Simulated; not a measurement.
# A series of single points on Cu

System: Cu (P6/mmm, 3 atoms in the cell).
Method: DFT, revPBE, plane waves (420 eV) with PAW, scalar-relativistic, no spin polarisation.

The 5 runs differ only in the geometry, by an even scaling of the cell at fixed fractional positions.

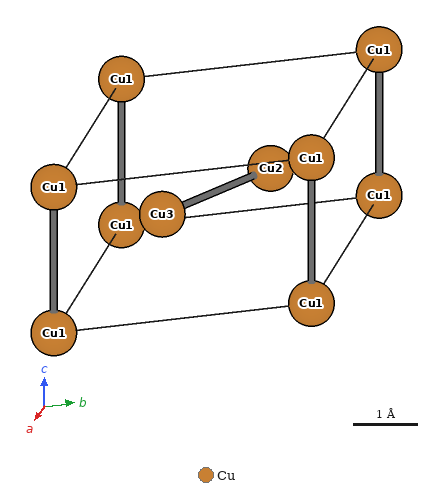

Figure 1. The structure of run 3 (ball-and-stick view of the cell of the calculation, seen at an oblique angle; atoms are numbered from 1 in the order of the input).

**Input of run 3**
```yaml
crystal:
  lattice:
    - [4.216534892, 0.0, 0.0]
    - [-2.108267446, 3.6516263324, 0.0]
    - [0.0, 0.0, 2.5330425638]
  atoms:
    - { symbol: Cu, position: [0.0, 1.0, 1.0] }
    - { symbol: Cu, position: [0.3333333333, 0.6666666667, 0.5] }
    - { symbol: Cu, position: [0.6666666667, 0.3333333333, 0.5] }
hamiltonian:
  xc: revpbe
  pseudopotentials:
    kind: paw
    paw:
      Cu: "pseudopotentials/Cu.paw"
basis:
  ecutwfc: 420
  fft_grid_basis: typed
kpoints:
  mp_grid: { grid: [12, 12, 16], shift: [0, 0, 0] }
magnetization:
  spin_polarized: false
scf:
  occupations: { method: fermi_dirac, width: 0.1 }
output:
  stress: true
```

Lattice vectors (Å) and fractional positions of run 3:
```
   4.216535    0.000000    0.000000
  -2.108267    3.651626    0.000000
   0.000000    0.000000    2.533043
Cu  0.000000  1.000000  1.000000
Cu  0.333333  0.666667  0.500000
Cu  0.666667  0.333333  0.500000
```

Run 2 differs from it as follows:
```diff
-    - [4.216534892, 0.0, 0.0]
-    - [-2.108267446, 3.6516263324, 0.0]
-    - [0.0, 0.0, 2.5330425638]
+    - [4.1055214898, 0.0, 0.0]
+    - [-2.0527607449, 3.555485906, 0.0]
+    - [0.0, 0.0, 2.4663523359]
```

**Results, with one run withheld**

```tsv
run	volume per atom (Å³)	free energy per atom, from the lowest run given (meV)	pressure (GPa)
1	11.501	29.09	12.60
2	12.001	?	?
3	13.001	0.00	−4.35
4	13.501	19.08	−7.74
5	14.001	47.52	−10.38
```

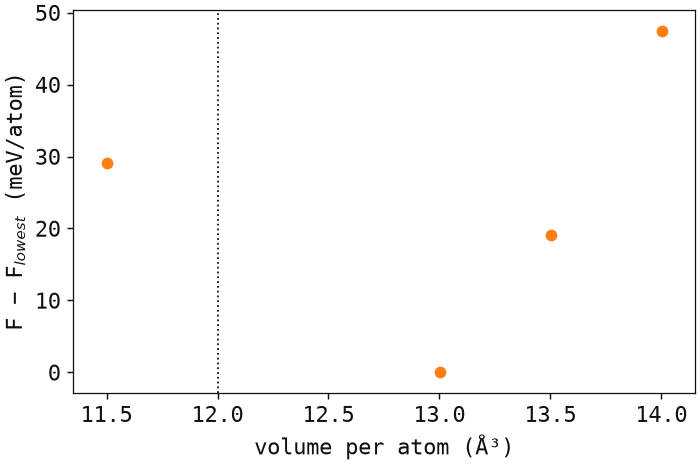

Figure 2. Free energy per atom of the runs given; the dotted line marks run 2.

What should run 2 give?

A quadratic polynomial in V^(−2/3) (the Birch–Murnaghan form), fitted to the 4 runs given, misses them by at most 0.23 meV per atom. With x = V^(−2/3) − 0.18141 Å⁻², it reads F = −1.2967 − 2466 x + 3.0365e+05 x² (meV per atom). At run 2 it gives 2.24 meV per atom, and the run itself gives 1.23. The slope of the fit gives a pressure −dF/dV of 5.47 GPa there, and the run prints 5.53 GPa. The two needn't agree exactly: the fit is approximate, and the printed stress carries an error of its own. The fit has its minimum at 12.520 Å³ per atom, where V d²F/dV² gives 119 GPa. Cell shape and fractional positions are held, so this is the stiffness under even scaling; the relaxed bulk modulus wasn't computed.

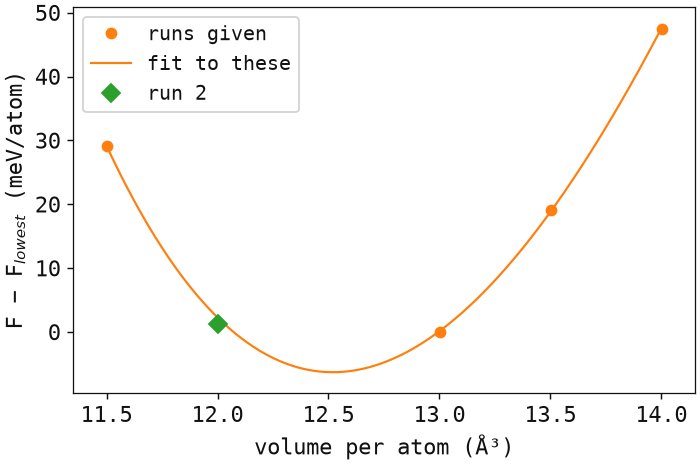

Figure 3. The fit and the withheld run.

**Output, shortened to warnings, some set-up lines, iterations and results (run 2)**
```
Basis set: ecut = 420 eV, 681 PW (Γ)
Symmetry: 24 space group operations
k-points: 171 of 2304
Initial density: superposition of atomic densities (neutral atoms: chi_scale 0, normalization atom), corrected by the library's trained network
[...]
SCF iter   1: F=—  HF=-19886.389617 eV  |F-HF|=—  |Δ(HF+E_count)|=         —  Δρ=7.65e-3  dr2=1.11e-2  ethr=1.77e-3  ⟨swp⟩=5.0  Hψ=18227  notcnv=0
SCF iter   2: F=—  HF=-19886.387973 eV  |F-HF|=—  |Δ(HF+E_count)|=   1.64e-3  Δρ=2.16e-3  dr2=1.06e-3  ethr=1.95e-5  ⟨swp⟩=2.4  Hψ=10178  notcnv=0
SCF iter   3: F=—  HF=-19886.387903 eV  |F-HF|=—  |Δ(HF+E_count)|=   6.97e-5  Δρ=6.13e-4  dr2=7.35e-5  ethr=1.86e-6  ⟨swp⟩=1.1  Hψ=5649  notcnv=0
SCF iter   4: F=—  HF=-19886.387906 eV  |F-HF|=—  |Δ(HF+E_count)|=   2.99e-6  Δρ=6.31e-5  dr2=5.63e-7  ethr=1.29e-7  ⟨swp⟩=2.3  Hψ=8230  notcnv=0
SCF iter   5: F=—  HF=-19886.387907 eV  |F-HF|=—  |Δ(HF+E_count)|=   4.89e-7  Δρ=3.76e-5  dr2=2.12e-7  ethr=9.88e-10  ⟨swp⟩=2.1  Hψ=10433  notcnv=0
SCF iter   6: F=-19886.387907 eV  HF=-19886.387907 eV  |F-HF|=5.58e-9  |Δ(HF+E_count)|=   1.05e-7  Δρ=7.04e-6  dr2=1.17e-8  ethr=1.75e-10  ⟨swp⟩=4.3  Hψ=21500  notcnv=0
SCF 1 converged in 6 iterations: F = -19886.387907 eV  dr2 = 1.17e-8
SCF converged after 6 iterations
Free energy (F): -19886.387907 eV
Harris-Foulkes:  -19886.387907 eV  (|F-HF|=5.58e-9)
Internal energy: -19886.356252 eV  (E = F + TS)
E sigma→0 (E₀):  -19886.372080 eV
Entropy (-TS):   -0.031655 eV (-10.552 meV/atom)
Fermi energy:    16.549334 eV
--- Per-component energies (eV) ---
  E_band       = -1090.550523
  E_kinetic    = 899.307002
  E_local      = -12271.575512  (includes V_loc(G=0)·N_el)
  E_nonlocal   = 1170.120813
  E_hartree    = 5407.159924
  E_xc         = -268.480104
  E_vxc        = -346.096190  (∫ρ·V_xc dr)
  E_paw        = -5001.186981  (= ΣΔE_a)
  E_vpaw       = -1356.632048  (= ΣTr[D̂ρ^β])
  E_aug_tail   = 0.000943  (compensation charges beyond the density's cutoff)
  E_ewald      = -9821.612477
  E_core_change = -0.089859  (= ΣΔE_core)
  E_smearing   = -0.031655  (= −TS)
  E_closure    = 0.000000  (closes the sum)
  Σ components = -19886.387907   (vs F -19886.387907, Δ=0.00e0)
--- Stress (GPa, compression-positive) ---
        5.707124      -0.000000      -0.000000
        0.000000       5.707124      -0.000000
       -0.000000      -0.000000       5.189622
  P = ⅓ Tr σ = 5.5346 GPa (55.346 kbar)
```

Time and hardware: 5 timed runs behind this (revPBE equation of state; inputs of 3 atoms) took 5.5 to 6.9 s of wall time each (median 6.2 s), on 2 threads (processor not recorded). The program was a development build.
